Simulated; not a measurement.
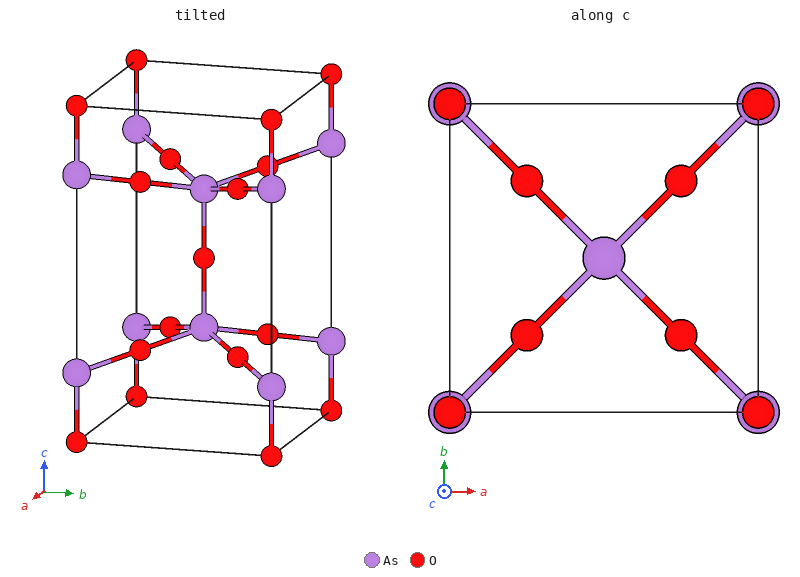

Ball-and-stick representation of a periodic structure, projected slightly off an axis and along the c axis. One conventional unit cell is framed, with atoms on its boundary repeated. Cell: a = 4.98 Å, b = 4.98 Å, c = 8.45 Å, α = 90.00°, β = 90.00°, γ = 90.00°.

The structure comes from a structure type filled with these elements by a generator (whether the compound takes this form wasn't checked). Earlier steps of the study may have refined or changed the cell and positions. An electronic-structure calculation with the program was run on it.

> Summary of the structure:

Its composition is As2O5. It is body-centred tetragonal, space group I4/mmm (No. 139). With Z = 2, the cell contains 4 As, 10 O. Each As atom has five O at about 1.7 to 1.8 Å around it. The O atoms are each bonded to two As in a linear arrangement at about 1.7 to 1.8 Å. The bonds build a three-dimensional framework.

Method used: unnamed code, DFT PBE, scalar-relativistic, plane waves, PAW. It ran with a kinetic-energy cutoff of 420 eV, k-points about 0.18 Å⁻¹ apart, Gaussian smearing of 0.1 eV, no spin polarisation.

> What is the electronic character?

No gap: in this calculation bands cross the Fermi level.

> What does a Bader analysis give?

As +2.76 e; O -1.21 to -1.08 e.

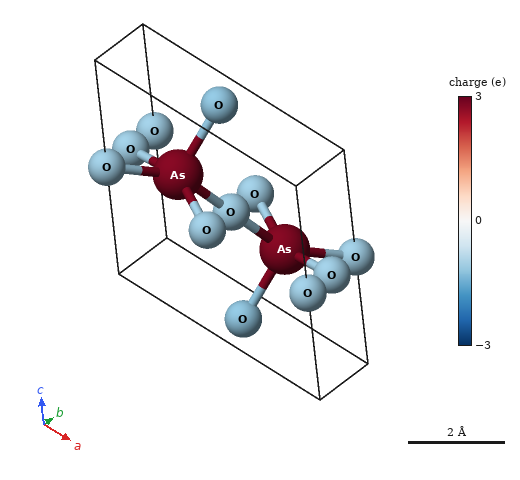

The atoms coloured by those charges. The run's cell of 7 atoms is drawn in a reduced setting, so axes and origin can differ from the first picture.

> Do the forces and the stress vanish for this geometry?

Yes. All forces vanish to within 0.01 eV/Å. The pressure is 0.0 GPa, close to zero.

The PBE single point behind this (7 atoms in its input) took 2.4 min of wall time on one thread of Arm Neoverse V1, with a peak memory of 0.75 GiB. Launch command: `dft run input.yaml --threads 1 --pin off --max-ram 2560MiB --backend cpu --events-out ev --progress --plain --runs-dir out`. The host was shared with other jobs. The program was a development build.
